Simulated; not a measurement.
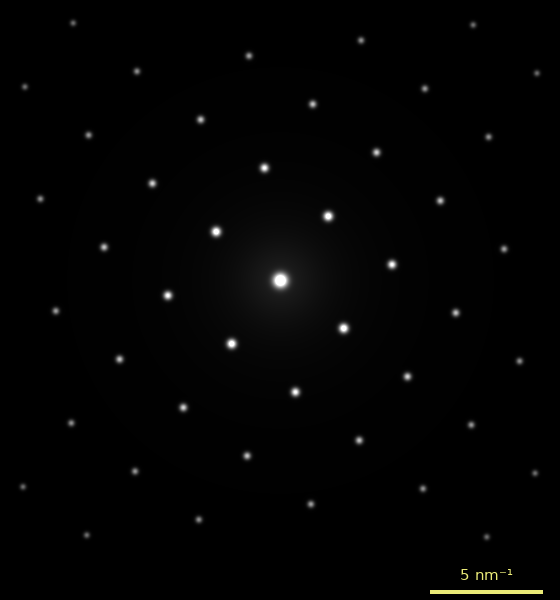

Kinematic zone-axis pattern, calculated for 120 keV electrons with B = 0.5 Å².

It belongs to Pa, space group I4/mmm (No. 139), a = 3.94 Å, c = 3.20 Å. Structure: the geometry relaxed at fixed volume with DFT HSE06, scalar-relativistic, plane waves, PAW.

```cif
data_structure
_symmetry_space_group_name_H-M 'I4/mmm'
_symmetry_Int_Tables_number 139
_cell_length_a 3.9354
_cell_length_b 3.9354
_cell_length_c 3.1961
_cell_angle_alpha 90.000
_cell_angle_beta 90.000
_cell_angle_gamma 90.000
_cell_volume 49.50
loop_
_atom_site_label
_atom_site_type_symbol
_atom_site_symmetry_multiplicity
_atom_site_Wyckoff_symbol
_atom_site_fract_x
_atom_site_fract_y
_atom_site_fract_z
_atom_site_occupancy
Pa1 Pa 2 a 0.00000 0.00000 0.00000 1
```

Determine the zone axis from the geometry of the pattern.

The spots form a square net with both shortest vectors at d = 2.78 Å, 90.0° apart. They index as 1 -1 0 and 1 1 0, so the zone axis is [001].

Which reflections of this zone are missing, and why?

The lattice centring (I) removes all reflections that break h + k + l = 2n.

The HSE06 fixed-volume relaxation behind this took 45 s on 4 threads (processor not recorded). Launch command: `dft run input.yaml --threads 4 --pin off --max-ram 6144MiB --backend cpu --events-out ev --progress --plain --runs-dir out`. The program was a development build.
